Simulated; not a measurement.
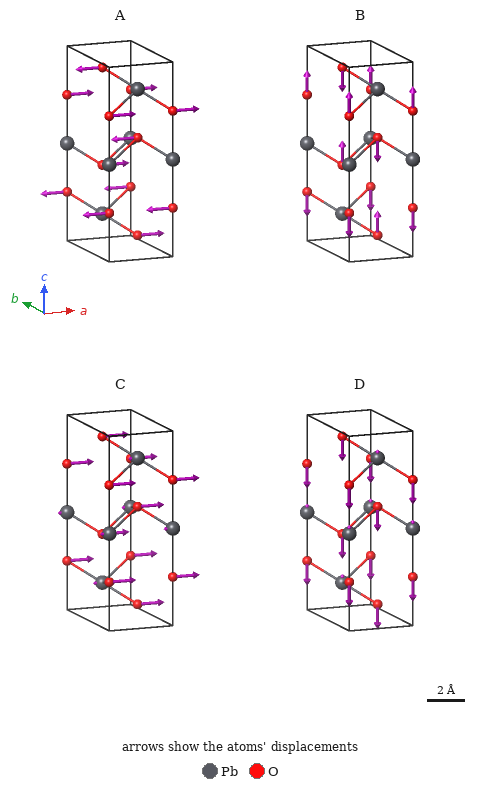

Four optical modes of solid PbO2 (a generated structure) at the zone centre, in no order (one member of each degenerate set). Displacements are drawn as purple arrows; their common scale and sign are arbitrary. Style: ball-and-stick. Shown: the conventional cell (3 times the calculation's cell), from a free direction. Lengths and directions refer to the drawn axes.

Level of theory: DFT PBE+D3(BJ), scalar-relativistic, plane waves, PAW. (plane-wave cutoff 420 eV; k-point mesh 18 × 18 × 18; occupations fermi dirac; smearing width 0.15 eV; no spin polarisation)

The frequencies depend somewhat on the k-mesh and the smearing.

Q: Order them from the lowest to the highest frequency (imaginary ones first).

A: D (271 cm⁻¹), C (313 cm⁻¹), A (379 cm⁻¹), B (437 cm⁻¹). D, A₂u: The O sublattice moves against the Pb sublattice, along c; the kinetic energy is shared as O 87 %, Pb 13 %. C, E_u: The O sublattice moves against the Pb sublattice, along a; it stretches short O–Pb bonds (2.24 Å); the kinetic energy is shared as O 87 %, Pb 13 %. A, E_g: The Pb atoms stay at rest; all motion is along a; atoms of one kind move against one another, with no net shift of their sublattice; it stretches short O–Pb bonds (2.24 Å). B, A₁g: The Pb atoms stay at rest; all motion is along c; atoms of one kind move against one another, with no net shift of their sublattice. The crystal is metallic in this run.

Time and hardware: the PBE+D3(BJ) phonon run behind this needed 18 min on one thread of Arm Neoverse V2, with a peak memory of 2.4 GiB. Launch command: `dft run input.yaml --threads 1 --pin off --max-ram 3072MiB --backend cpu --events-out ev --progress --plain --runs-dir out`. The host was shared with other jobs. The program was a development build.
